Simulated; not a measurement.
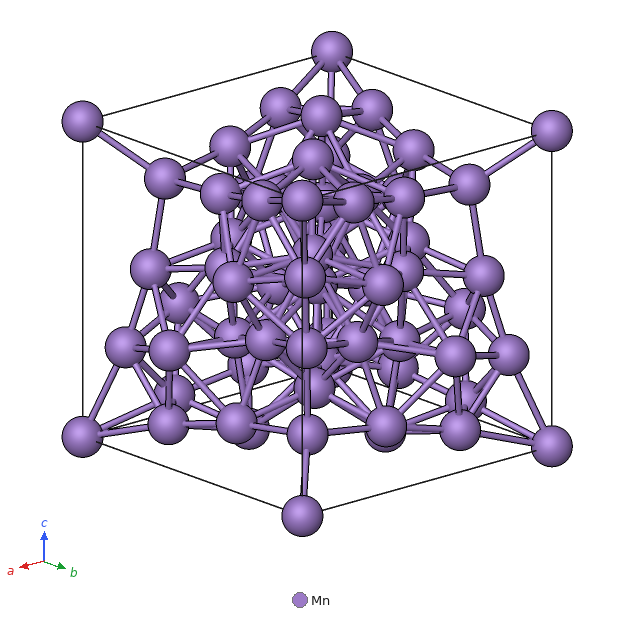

Ball-and-stick drawing of the structure, looking from a general direction. Lines trace the edges of the conventional unit cell.

What is this?

The element is manganese. Space group: I-43m (No. 217). Lattice: body-centred cubic. The cell holds 58 atoms. Counting atoms within bonding range gives coordination numbers of Mn 10 to 16 (mean 11.4). Some metal-metal contacts may not be counted.

The model was built from a structure type known for this element. Earlier steps of the study may have refined or changed the cell and positions. It was set up as input for a calculation with the program.

A run of the calculation behind this (2 SCF iterations) was stopped at its time limit after 4.3 min of wall time on 16 threads of AMD EPYC 7R43 (Zen 3). Shared host; development build.
